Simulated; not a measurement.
# Calculations on SiO$_{2}$

**1. Relaxation**

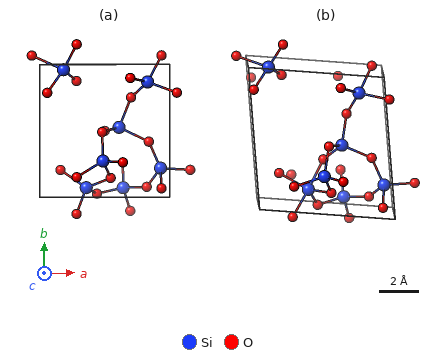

The structure of an amorphous cell of composition SiO₂ (coarse preliminary run) before (left) and after (right) a relaxation, at one scale.

The picture is a ball-and-stick view of the cell of the calculation (origin shifted), seen along the c axis.

Case: the last frame of the dynamics.

Method: DFT PBE, scalar-relativistic, plane waves, PAW.

Input file:
```yaml
crystal:
  lattice:
    - [6.680116, 0.009788, -0.194728]
    - [0.009788, 6.838988, -0.119718]
    - [-0.194728, -0.119718, 6.886716]
  atoms:
    - { symbol: Si, position: [0.688838155, 0.331017478, 0.6268148147] }
    - { symbol: Si, position: [0.0333979687, 0.9250188897, 0.62026428] }
    - { symbol: Si, position: [0.3842748323, 0.0182515137, 0.5851014419] }
    - { symbol: Si, position: [0.8443639854, 0.1299266691, 0.9658836299] }
    - { symbol: Si, position: [0.8129723397, 0.583890924, 0.3584486243] }
    - { symbol: Si, position: [0.5595861764, 0.1302703853, 0.2729299205] }
    - { symbol: Si, position: [0.1326298979, 0.2765599299, 0.2975406355] }
    - { symbol: O, position: [0.8423027909, 0.3204646307, 0.8188209266] }
    - { symbol: O, position: [0.0260839934, 0.1359111343, 0.1259544486] }
    - { symbol: O, position: [0.8992169645, 0.9554107033, 0.8084692021] }
    - { symbol: O, position: [0.1399416736, 0.1250507826, 0.5125561563] }
    - { symbol: O, position: [0.2587004964, 0.8445398501, 0.6812840498] }
    - { symbol: O, position: [0.7020890983, 0.5573632935, 0.1579834973] }
    - { symbol: O, position: [0.361912054, 0.263383292, 0.2501548329] }
    - { symbol: O, position: [0.6422949291, 0.0854768147, 0.0732302295] }
    - { symbol: O, position: [0.0425887116, 0.4760633833, 0.3738916457] }
    - { symbol: O, position: [0.486084766, 0.2092506588, 0.698665353] }
    - { symbol: O, position: [0.4851248704, 0.9329968036, 0.3906167873] }
    - { symbol: O, position: [0.9051638539, 0.8095860976, 0.4544564595] }
    - { symbol: O, position: [0.6827083475, 0.5489768251, 0.5626063122] }
    - { symbol: O, position: [0.7482946573, 0.2030185523, 0.4293801607] }
  symmetry: { detect: false }
basis:
  ecutwfc: 420
kpoints:
  mp_grid: { grid: [1, 1, 1], shift: [0.25, 0.25, 0.25] }
hamiltonian:
  xc: pbe
scf:
  occupations: { method: gaussian, width: 0.1 }
  lower_state_search: "off"
output:
  forces: true
  stress: true
  eigenvalues: true
relax:
  adjacent_minimum: "off"
  f_tol: 0.04
  max_steps: 70
  cell: { stress_tol: 0.3 }
```

Run as
```bash
dft run input.yaml --threads 2 --pin off --max-ram 5120MiB --backend cpu --events-out ev --progress --plain --runs-dir out
```

Question: What changed between the two?

Answer: The energy falls by 103 meV per atom in 14 accepted moves (17 points after the start). The largest force component left free by the constraints goes from 2.8 to 0.012 eV/Å. The pressure goes from 3.16 to 0.03 GPa. At 3 points the geometry stayed and the basis and grid were re-selected for the new cell (energy shift of 11.3 meV per atom at most each time). The atom that moves furthest relative to the cell is O13 (1.32 Å along [0 −2 1]). By element the largest moves are O 1.32 Å, Si 0.65 Å. Cell: a 6.683 → 6.999 Å (+4.7 %), b 6.840 → 7.379 Å (+7.9 %), c 6.891 → 6.996 Å (+1.5 %), α 92.0° → 101.9°, β 93.3° → 90.5°, γ 89.8° → 98.3°. Volume +11.2 %. Near-neighbour distances that change, for instance: Si6–O13 3.215 → 1.780 Å, Si5–Si6 3.555 → 2.929 Å, Si6–O15 1.533 → 1.664 Å, Si6–O14 1.605 → 1.724 Å. New near contacts form: Si6–O13 (3.21 → 1.78 Å). Among the angles between lasting bonds that change: Si2–O19–Si5 148.1° → 127.1°, O15–Si6–O18 115.2° → 95.3°, O14–Si6–O18 104.3° → 88.7°. Cost: 47 s on 2 threads of Intel(R) Xeon(R) Platinum 8375C CPU @ 2.90GHz (Ice Lake) (shared host), peak memory 0.51 GiB.

Limits of the set-up: the periodic images lie only 6.7 Å apart, so the values are limited by the cell's size.

**2. Dynamics**

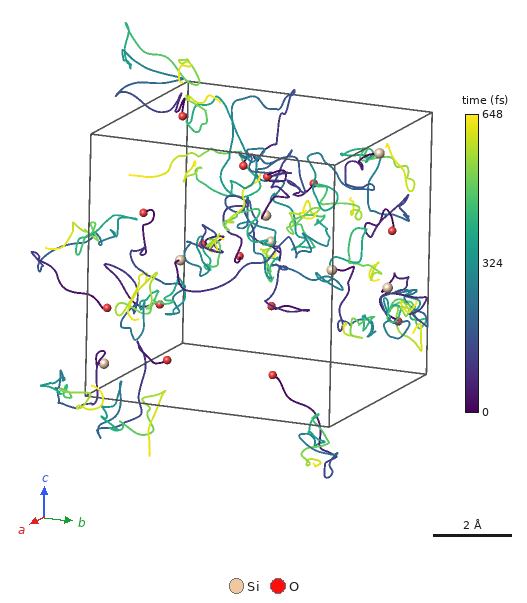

A Born-Oppenheimer molecular dynamics run of an amorphous cell of composition SiO2 (21 atoms in the cell), 648 fs long. Lines trace each atom's path, coloured by time; spheres stand at the starting positions. Seen slightly off an axis in the simulation cell.

Method: DFT PBE, scalar-relativistic, plane waves, PAW. Set-up: plane-wave cutoff 420 eV; k-point mesh 1 × 1 × 1; Fermi-Dirac smearing 0.31 eV; volume 1.12 times that of the reference cell; set temperature 3600 K; time step 2 fs.

### How do the atoms move?

In the second half of the run the atoms are, in the root-mean-square, this far from where they began (common drift taken out): O 2.06 Å, Si 1.92 Å. Against the typical shortest distance between atoms in the first frame, about 1.6 Å these are large excursions, but over 648 fs one can't yet tell strong vibration from the start of diffusion. 16 of the 21 free atoms end more than three quarters of that spacing from the start. Bond changes: 2 Si–Si contacts open and close in turn; 18 O–Si bonds form between 44 fs and 634 fs; 14 O–Si bonds break between 48 fs and 502 fs; 3 Si–Si bonds form between 66 fs and 362 fs; 6 Si–Si bonds break between 84 fs and 396 fs.

Limits of the set-up: the periodic images lie only 6.7 Å apart, so the values are limited by the cell's size.

**3. Dynamics**

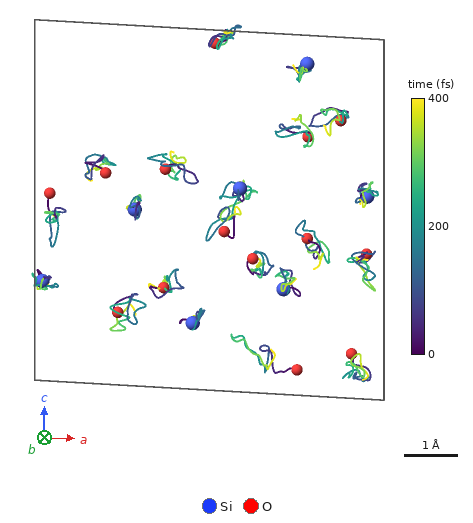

Molecular dynamics of an amorphous cell of composition SiO2 (21 atoms in the cell), 400 fs long. It starts from the last geometry of an earlier run, with fresh velocities. Lines trace each atom's path, coloured by time; spheres stand at the starting positions. Seen along the b axis in the simulation cell.

These are results of an electronic-structure code, DFT PBE, scalar-relativistic, plane waves, PAW, not measurements. Settings: plane-wave cutoff 420 eV; k-point mesh 1 × 1 × 1; Fermi-Dirac smearing 0.124 eV; volume 1.12 times that of the reference cell; set temperature 1440 K; time step 2 fs.

Input file:
```yaml
crystal:
  lattice:
    - [6.680116, 0.009788, -0.194728]
    - [0.009788, 6.838988, -0.119718]
    - [-0.194728, -0.119718, 6.886716]
  atoms:
    - { symbol: Si, position: [0.5878059227, 0.2952117752, 0.5644010784] }
    - { symbol: Si, position: [0.9520106115, 0.9225529531, 0.5621508278] }
    - { symbol: Si, position: [0.2861750858, 0.0066763722, 0.4894494026] }
    - { symbol: Si, position: [0.7802757659, 0.1253863544, 0.9209260006] }
    - { symbol: Si, position: [0.7124127584, 0.5894678015, 0.2919404455] }
    - { symbol: Si, position: [0.4522726623, 0.139502872, 0.1833713643] }
    - { symbol: Si, position: [0.021810973, 0.2699660094, 0.276266276] }
    - { symbol: O, position: [0.7823871825, 0.306365222, 0.7187569398] }
    - { symbol: O, position: [0.907185447, 0.1128141587, 0.1235568489] }
    - { symbol: O, position: [0.8762995725, 0.9649377483, 0.7687857895] }
    - { symbol: O, position: [0.0429807805, 0.1477389149, 0.5211991923] }
    - { symbol: O, position: [0.203015828, 0.8028942096, 0.5863431339] }
    - { symbol: O, position: [0.7508912151, 0.5545143202, 0.0703617017] }
    - { symbol: O, position: [0.2377217803, 0.2755359147, 0.20127792] }
    - { symbol: O, position: [0.51663024, 0.122993547, 0.9634110173] }
    - { symbol: O, position: [0.9500995402, 0.4843289837, 0.4023488676] }
    - { symbol: O, position: [0.3739818386, 0.1803229018, 0.6062495848] }
    - { symbol: O, position: [0.3691142942, 0.9461138508, 0.2771951423] }
    - { symbol: O, position: [0.7802867403, 0.8044310696, 0.4362399092] }
    - { symbol: O, position: [0.5423663696, 0.4838636541, 0.4424714455] }
    - { symbol: O, position: [0.6243715883, 0.154280263, 0.3717261539] }
  symmetry: { detect: false }
basis:
  ecutwfc: 420
  xc_grid: 1
kpoints:
  mp_grid: { grid: [1, 1, 1], shift: [0.0, 0.0, 0.0] }
hamiltonian:
  xc: pbe
scf:
  occupations: { method: fermi_dirac, width: 0.1241 }
  lower_state_search: "off"
  convergence: { dr2_threshold: 1.0e-05 }
output:
  forces: true
  stress: true
md:
  timestep: 2.0
  n_steps: 200
  ensemble: nvt_langevin
  friction: 0.015
  temperature: 1440.0
  initial_velocities: maxwell_boltzmann
  seed: 1384
```

Run as
```bash
dft run input.yaml --threads 2 --pin off --max-ram 5120MiB --backend cpu --events-out ev --progress --plain --runs-dir out
```

How do the atoms move?

In the second half of the run the atoms are, in the root-mean-square, this far from where they began (common drift taken out): O 0.50 Å, Si 0.24 Å. Against the typical shortest distance between atoms in the first frame, about 1.6 Å, the O atoms make wide excursions, while the Si atoms stay at their sites; the run is too short to say whether this is diffusion.

Limits of the set-up: the periodic images lie only 6.7 Å apart, so the values are limited by the cell's size.

Cost: 3.8 min on 2 threads of Intel(R) Xeon(R) Platinum 8375C CPU @ 2.90GHz (Ice Lake), with other jobs on the host, peak memory 0.42 GiB.
